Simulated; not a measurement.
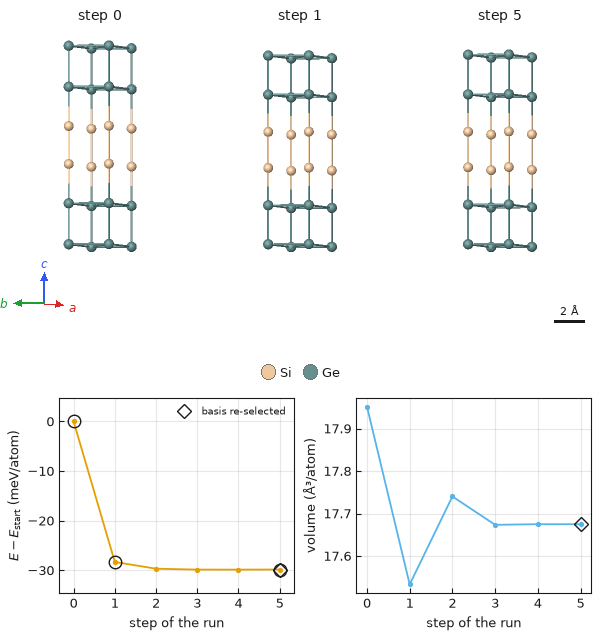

Frames of a relaxation of crystalline Si₂Ge₃ (a generated structure, set up in P6/mmm), marked on the history of the run. A ball-and-stick model of the cell of the calculation, seen from a free direction.

These are results of DFT PBE, scalar-relativistic, plane waves, PAW, not measurements. Settings: plane-wave cutoff 420 eV; k-point mesh 18 × 18 × 4; occupations gaussian; smearing width 0.1 eV; no spin polarisation; cell and atoms relaxed; force threshold 0.01 eV/Å; at most 80 steps.

**Describe the path.**

After 4 accepted moves (5 points after the start) the energy has fallen by 29.8 meV per atom. The largest force component goes from 0.17 to 0.00056 eV/Å. Pressure: −0.95 GPa at the start and 0.01 GPa at the end. The SCF was repeated once at an unchanged geometry on a basis and grid sized afresh for the cell, which shifted the energy by less than 0.05 meV per atom at most. The largest moves relative to the cell, 0.034 Å, are those of Ge atoms. By element the largest moves are Ge 0.034 Å, Si 0.022 Å. Cell: a = b 2.756 → 2.799 Å (+1.6 %), c 13.643 → 13.024 Å (−4.5 %). Volume −1.5 %. Some distances before and after: Si–Si 2.609 → 2.447 Å, Ge–Si 2.701 → 2.567 Å, Ge–Ge 2.816 → 2.722 Å, Ge–Ge 2.756 → 2.799 Å. The space group stays P6/mmm (No. 191). Energy changes below include the shifts from bases selected anew. From step 0 to 1: volume −2.3 %, energy −28.3 meV per atom. From step 1 to 5: Ge atoms move most (0.03 Å), volume +0.8 %, energy −1.5 meV per atom.

Run time: the PBE cell relaxation behind this (5 atoms in its input) took 2.1 min (wall time) on one thread of Intel Xeon at 2.7 GHz, with a peak memory of 0.58 GiB. Launch command: `dft run input.yaml --threads 1 --pin off --max-ram 2560MiB --backend cpu --events-out ev --progress --plain --runs-dir out`. The host was shared, so the time is rough. The program was a development build.
